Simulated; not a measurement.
Input

```
crystal:
  lattice:
    - [3.5468074233, 0.0, 0.0]
    - [-1.7734037116, 3.0716253309, 0.0]
    - [0.0, 0.0, 6.3850426781]
  atoms:
    - { symbol: Lu, position: [0.3333333333, 0.6666666667, 0.25] }
    - { symbol: Lu, position: [0.6666666667, 0.3333333333, 0.75] }
    - { symbol: H, position: [0.0, 0.0, 0.25] }
    - { symbol: H, position: [0.3333333333, 0.6666666667, 0.59234213] }
    - { symbol: H, position: [0.3333333333, 0.6666666667, 0.90765787] }
    - { symbol: H, position: [0.0, 0.0, 0.75] }
    - { symbol: H, position: [0.6666666667, 0.3333333333, 0.40765787] }
    - { symbol: H, position: [0.6666666667, 0.3333333333, 0.09234213] }
basis:
  ecutwfc: 420
kpoints:
  mp_grid: { grid: [12, 12, 6] }
  band_path:
    path:
      - [[0.0, 0.0, 0.0], [0.5, 0.0, 0.0], [0.33333333, 0.33333333, 0.0], [0.0, 0.0, 0.0], [0.0, 0.0, 0.5], [0.5, 0.0, 0.5], [0.33333333, 0.33333333, 0.5], [0.0, 0.0, 0.5]]
      - [[0.5, 0.0, 0.5], [0.5, 0.0, 0.0]]
      - [[0.33333333, 0.33333333, 0.5], [0.33333333, 0.33333333, 0.0]]
    npoints: 10
hamiltonian:
  xc: pbe
scf:
  occupations: { method: gaussian, width: 0.1 }
output:
  forces: true
  stress: true
  eigenvalues: true
  populations: true
  dos: { projected: true, de: 0.02 }
  bader: false
  write_density: true
  write_potential: true
  elf: true
  volumetric_format: npy
magnetization:
  noncollinear: true
  spin_orbit: true
```

Command:

```sh
dft run input.yaml --threads 1 --pin off --max-ram 2560MiB --backend cpu --events-out ev --progress --plain --runs-dir out
```

Below, planes, directions and counts refer to the conventional cell (a = 3.55 Å, b = 3.55 Å, c = 6.39 Å, α = 90.00°, β = 90.00°, γ = 120.00°).

Space group P6₃/mmc; a generated structure, not necessarily the stable one.

Computed with an electronic-structure code, DFT PBE, spin-orbit coupling, plane waves, PAW.

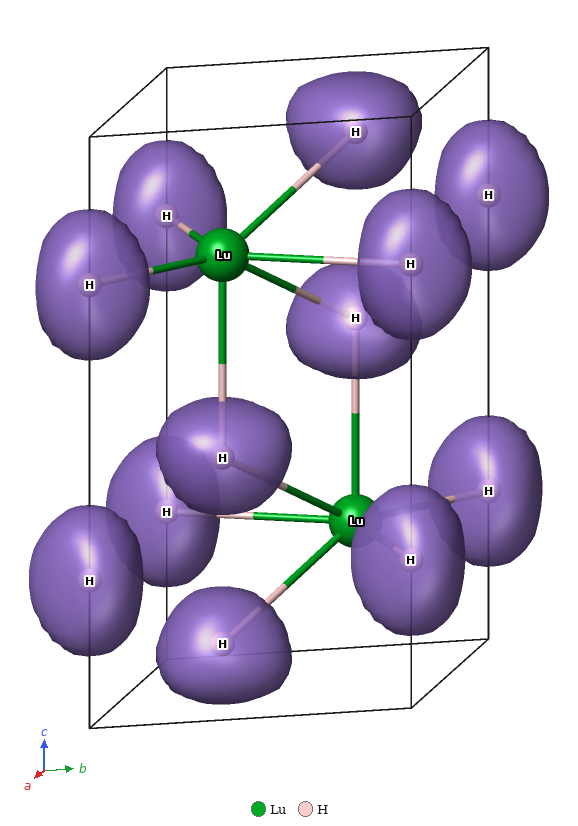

LuH₃. Isosurface of the ELF at 0.85 (purple), seen slightly off an axis. Core shells and regions of very low density are left out. Sticks mark near contacts.

Question: Describe the localisation domains.

Answer: The surface consists of six regions around hydrogen nuclei, counted in one cell of 8 atoms. Any copies at cell faces, edges or corners count once. Profiles from the grid: Lu–H (2.05 Å): the ELF climbs to about 1 towards the hydrogen. Lu–H (2.19 Å): the ELF climbs to about 1 towards the hydrogen.

Question: Metal or insulator at this level of theory?

Answer: It has no gap at the Fermi level in this calculation.

The PBE single point with spin-orbit coupling behind this (8 atoms in its input) took 67 s of wall time on one thread of AMD EPYC 9R45 (Zen 5), with a peak memory of 0.96 GiB. The host was shared, and the program was a development build.
